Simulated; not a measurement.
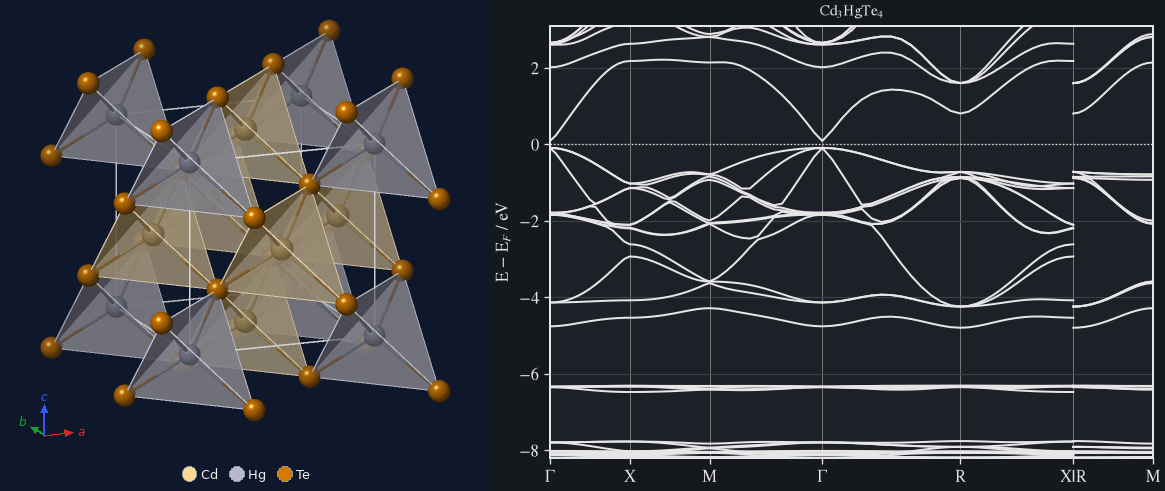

What does this figure show?

Band structure of Cd3HgTe4, space group P-43m (No. 215), 8 atoms in the cell, beside the structure. Level of theory: DFT PBE, scalar-relativistic, plane waves, PAW, no spin polarisation, 6×6×6 k mesh, 420 eV cutoff, Gaussian smearing of 0.01 eV. Energies are counted from the Fermi level.

The bands leave a gap. The gap along this path is 0.18 eV and direct: both edges lie at Γ. Three bands meet at the valence-band top at Γ: it is triply degenerate (spin aside). The top valence band spans 0.9 eV and the lowest conduction band 2.1 eV. The direct gaps are 0.18 eV at Γ, 2.93 eV at M and 3.20 eV at X.

The structure is an invented one, so it need not be a known or stable phase. Spin-orbit coupling is left out, which matters for Hg and Te.

Timing: the PBE single point behind this (8 atoms in its input) took 36 s (wall time) on 4 threads of AMD EPYC 9R45 (Zen 5), with a peak memory of 1.8 GiB. The host was shared, so the time is rough. The program was a development build.
